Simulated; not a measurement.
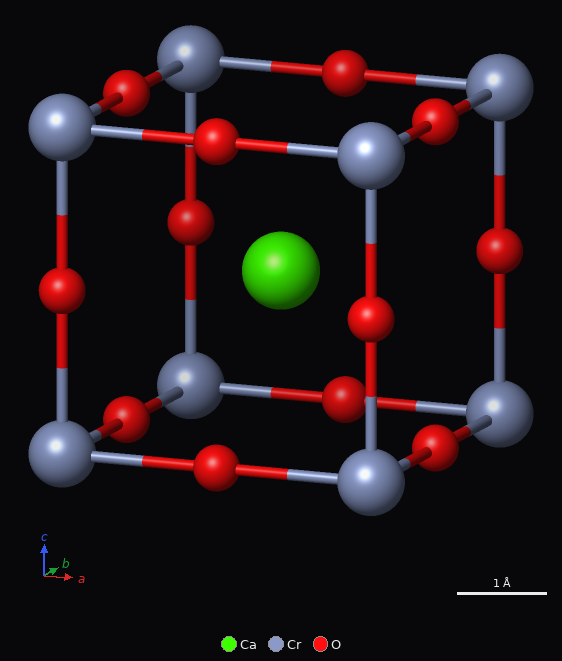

Phonons of solid CaCrO3 (a generated structure), space group Pm-3m (No. 221), at the zone centre. A ball-and-stick model of the cell of the calculation, seen slightly off an axis. Only the shorter bonds are drawn.

Level of theory: DFT PBE, scalar-relativistic, plane waves, PAW.

The input:
```yaml
crystal:
  lattice:
    - [3.780565459, 0.0, 0.0]
    - [0.0, 3.780565459, 0.0]
    - [0.0, 0.0, 3.780565459]
  atoms:
    - { symbol: Ca, position: [0.5, 0.5, 0.5] }
    - { symbol: Cr, position: [0.0, 0.0, 0.0], spin: 1.7 }
    - { symbol: O, position: [0.5, 0.0, 0.0] }
    - { symbol: O, position: [0.0, 0.5, 0.0] }
    - { symbol: O, position: [0.0, 0.0, 0.5] }
basis:
  ecutwfc: 420
kpoints:
  mp_grid: { grid: [10, 10, 10] }
hamiltonian:
  xc: pbe
scf:
  occupations: { method: gaussian, width: 0.2 }
output:
  eigenvalues: true
  populations: true
magnetization:
  spin_polarized: true
phonons:
  method: dfpt
  eigenvectors: true
```

Command:
```bash
dft run input.yaml --threads 1 --pin off --max-ram 2048MiB --backend cpu --events-out ev --progress --plain --runs-dir out
```

The frequencies depend somewhat on the k-mesh and the smearing.

**Which optical modes does it have, at what frequencies, and is it stable there?**

The calculation's cell holds 5 atoms, so there are 12 optical modes, in 4 levels. The optical modes span 3T₁u + T₂u. No level is unstable.

| level | symmetry | frequency (cm⁻¹) | activity |
| --- | --- | --- | --- |
| 1 | T₁u | 36 | infrared-active |
| 2 | T₂u | 202 | silent |
| 3 | T₁u | 206 | infrared-active |
| 4 | T₁u | 559 | infrared-active |

In this calculation the crystal has no gap, so free carriers would screen its infrared response.

The modes drawn as arrows (one member of each degenerate set):

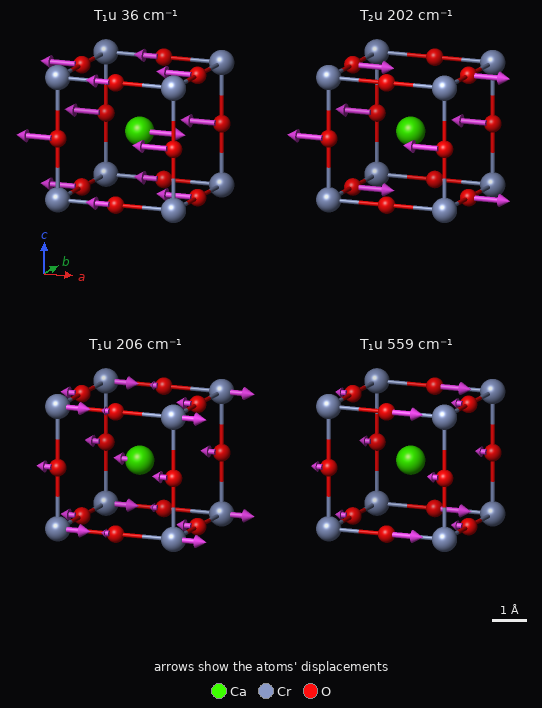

Time and hardware: the PBE phonon run behind this took 6.3 min (wall time) on one thread of AMD EPYC 7R43 (Zen 3), with a peak memory of 1.5 GiB. The host was shared, and the program was a development build.
